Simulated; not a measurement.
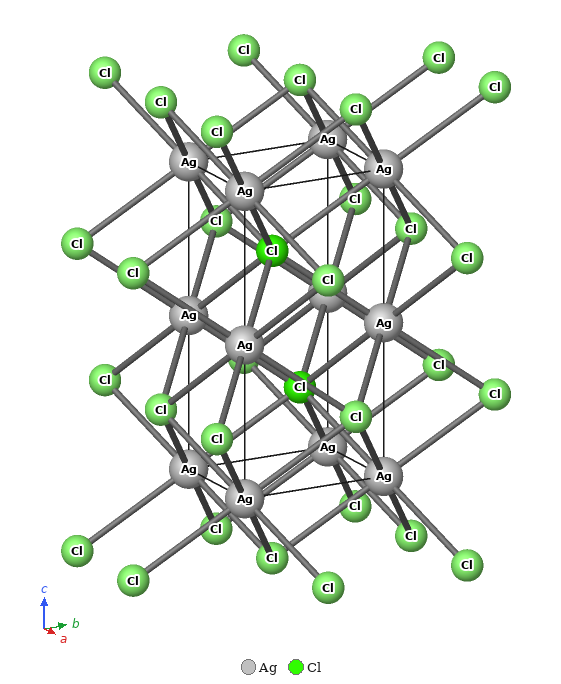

An orthographic ball-and-stick view of the structure, slightly off an axis. The box is the unit cell; atoms on or close to its faces, edges and corners are drawn wherever they repeat. Bonds that leave the box are completed with the atoms at their other ends, in fainter colours.

AgCl, a = 3.967 Å, b = 3.995 Å, c = 6.201 Å, α = 90.00°, β = 90.00°, γ = 119.77°. Strictly the space group is Cmcm (No. 63, within 0.01 Å). It is a distorted form of a primitive hexagonal structure, space group P6_3/mmc (No. 194) within 0.25 Å: nickel arsenide (NiAs) type. The structure was taken from a structure type filled with these elements by a generator (whether the compound takes this form wasn't checked). The cell was then strained or its atoms displaced on purpose. It was run through an electronic-structure code as a DFT input.

This one geometry was computed with an electronic-structure code (DFT, plane waves, PAW) at three levels of theory: PBE, HSE06 and r2SCAN. It was relaxed with r2SCAN and then strained.

Which level gives the highest pressure at this volume, and what does that say about its equilibrium volume?

Answer. Highest: PBE (2.1 GPa) and HSE06 (1.8 GPa), which points to the largest equilibrium volume. Lowest, with the smallest volume: r2SCAN (0.5 GPa). Levels within 0.5 GPa of each other can't be told apart.

How does the band gap change with the level of theory?

Answer. PBE: a gap of 0.90 eV, direct; r2SCAN: a gap of 1.48 eV, direct; HSE06: a gap of 2.38 eV, direct.

Collect the results in a table.

Answer.
| level | cutoff (eV) | k-mesh of the run's cell | gap (eV) | pressure (GPa) |
| --- | --- | --- | --- | --- |
| PBE | 420 | 12×12×4 | 0.90 | 2.1 |
| HSE06 | 420 | 6×6×4 | 2.38 | 1.8 |
| r2SCAN | 500 | 12×12×4 | 1.48 | 0.5 |

Gaps are taken on the k-mesh, the band path or extra points of each run.

Wall time of the runs with 4 atoms in the input: PBE single point, 4.6 s; r2SCAN single point, 12 s; HSE06 single point, 76 s. They ran on 4 threads (processor not recorded). The times give a sense of scale, and aren't a controlled comparison. The program was a development build.
